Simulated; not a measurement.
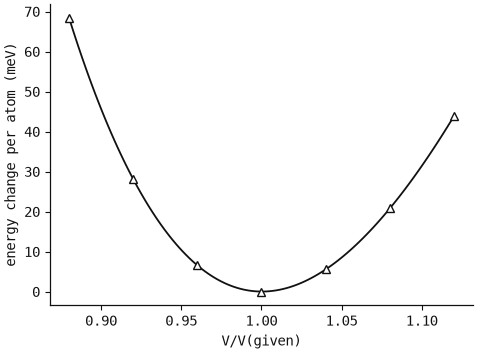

Plotted: energy change per atom against V/V(given) for Ge, space group P6/mmm (No. 191).

The given structure:
```
Ge
1.0
     4.93622    0.00000    0.00000
    -2.46811    4.27489    0.00000
     0.00000    0.00000    2.80470
Ge
3
Direct
  0.00000 0.00000 0.00000
  0.33333 0.66667 0.50000
  0.66667 0.33333 0.50000
```

Method: plane-wave DFT, scalar-relativistic PAW made under PBE with cores redone for the functional, no dispersion; the given relaxed cell is scaled uniformly, energy at zero smearing counts from the unscaled cell, pressure at the given Fermi-Dirac smearing is positive in compression. Level: revPBE, no spin polarisation.

| setting | value |
| --- | --- |
| wave cutoff | 420 eV |
| smearing width | 0.1 eV |
| k mesh | 8×8×13 |

V(given) is 19.73 Å³/atom.

From this curve and the settings, what does the calculation give for the pressure at the same points?

The pressure falls from 10.41 GPa at V/V(given) 0.88 to −5.28 GPa at 1.12, and changes sign near 1.00.

| V/V(given) | pressure (GPa) |
| --- | --- |
| 0.88 | 10.41 |
| 0.92 | 6.17 |
| 0.96 | 2.78 |
| 1.00 | 0.06 |
| 1.04 | −2.12 |
| 1.08 | −3.88 |
| 1.12 | −5.28 |

Timing: 7 timed runs behind this (revPBE equation of state; inputs of 3 atoms) needed 1.8 to 3.4 s of wall time each (median 2.9 s), on 2 threads of Arm Neoverse V2. The hosts were shared, so the times are rough. The program was a development build.
